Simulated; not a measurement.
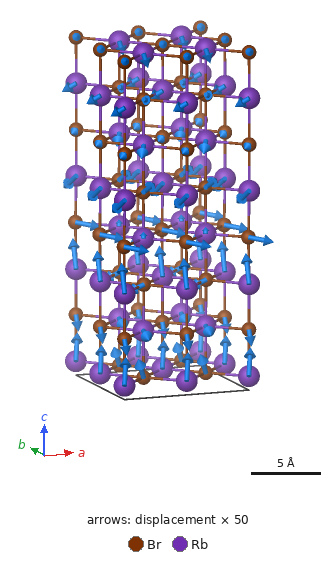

This is a relaxation of a slab of composition Br$_{8}$Rb$_{8}$. The starting structure is drawn; blue arrows show the displacements, 50 times their true length.

The picture is a ball-and-stick view of the 2 × 2 repeat of the cell, outlined in the plane, without the vacuum, seen slightly off an axis.

Computed with an electronic-structure code, DFT, PBEsol, PAW, plane waves. Settings: plane-wave cutoff 420 eV; k-point mesh 6 × 6 × 1; no spin polarisation; atoms relaxed in a fixed cell; force threshold 0.03 eV/Å; at most 80 steps.

What happened in the run?

Over 2 geometry steps the energy falls by 12.8 meV per cell of the calculation. Largest force component: 0.11 eV/Å at the start, 0.0061 eV/Å at the end. The atom that moves furthest relative to the structure's centre is a Rb atom (0.048 Å at 30° to the normal (+c side)). By element the largest moves are Rb 0.048 Å, Br 0.038 Å. The cell doesn't change. Among the contacts that change: Br–Rb 3.363 → 3.428 Å, Br–Rb 3.445 → 3.384 Å, Br–Rb 3.476 → 3.427 Å, Br–Rb 3.383 → 3.423 Å. The run took 3.7 s on 1 × NVIDIA GB200 with 8 threads of Arm Neoverse-V2, peak memory 1.9 GiB.
